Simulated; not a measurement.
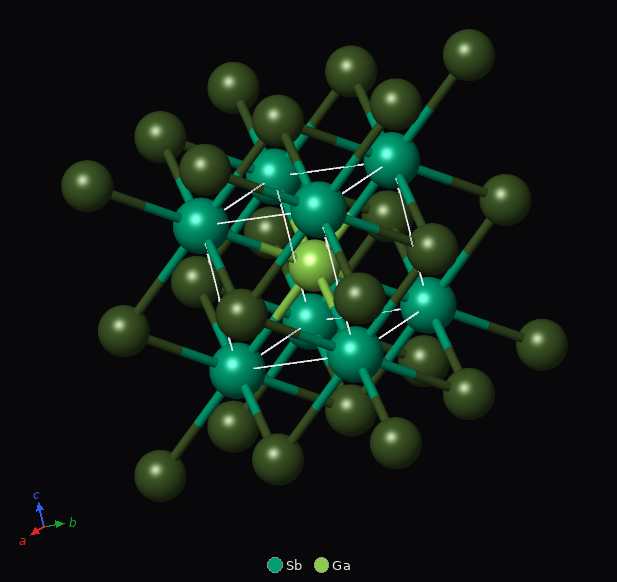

The image is a ball-and-stick drawing of a crystal, viewed slightly off an axis. Lines trace the edges of the simulation cell. The first bonded neighbours in the surrounding cells are also shown, in fainter colours.

```
CELL_PARAMETERS angstrom
0.00000 2.95179 2.95179
2.95179 0.00000 2.95179
2.95179 2.95179 0.00000
ATOMIC_POSITIONS crystal
Sb 0.00000 0.00000 0.00000
Ga 0.50000 0.50000 0.50000
```

Method used: DFT, PAW plane waves, PBE. It ran with plane-wave cutoff 420 eV, the zone sampled with 10×10×10 points, Fermi-Dirac smearing of 0.053 eV, no spin polarisation.

### State the Bader charges by element.

Ga +0.19 e; Sb -0.19 e. Little charge moves, as in a metallic or covalent solid.

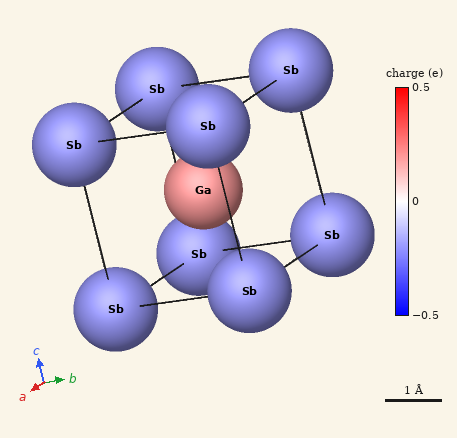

The atoms coloured by those charges.

This is a generated cell, made by putting these elements into a known structure type (the compound may or may not exist in this form), not relaxed. It went into a calculation with the program.

Time and hardware: the run behind this (2 atoms in its input) needed 11 s of wall time on one thread (processor not recorded). The program was a development build.
